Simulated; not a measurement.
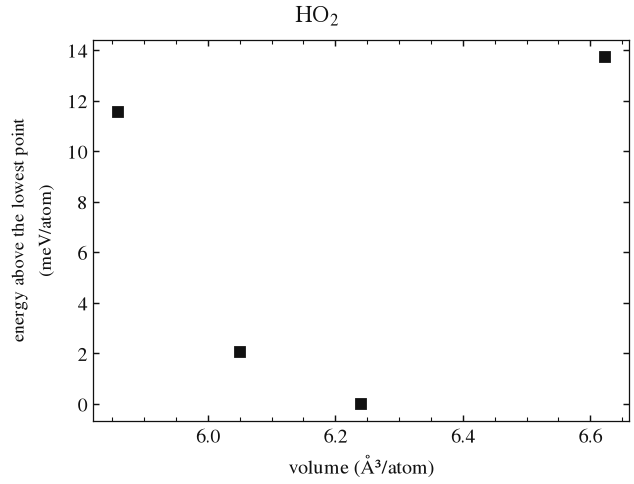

The figure shows the energy above the lowest point against volume for HO₂, space group Fm-3m (No. 225) (one of a set of cubic test structures, which need not be the stable phase).

Computed with a development build: equation of state of a cubic crystal from periodic Kohn-Sham density functional theory without spin, third-order Birch-Murnaghan fit to the free energies; pressure of the converged LAPW basis. Level: r2SCAN.

- structure type: fluorite
- atoms in cell: 3
- space group number: 225
- lattice centring: face-centred primitive
- k mesh: 14×14×14
- occupation method: Fermi–Dirac
- occupation width: 0.1 eV
- datasets: all-electron LAPW
- density tolerance: 1e−09 eV
- bands: 13
- nucleus: point
- search for lower states: default

The point at volume 6.4319 Å³/atom is left out of the plot. What does the calculation give there?

```json
{"volume (Å³/atom)": "6.4319", "energy above the lowest point (meV/atom)": "4.2"}
```

Note: cubic model structure, not the ambient form.
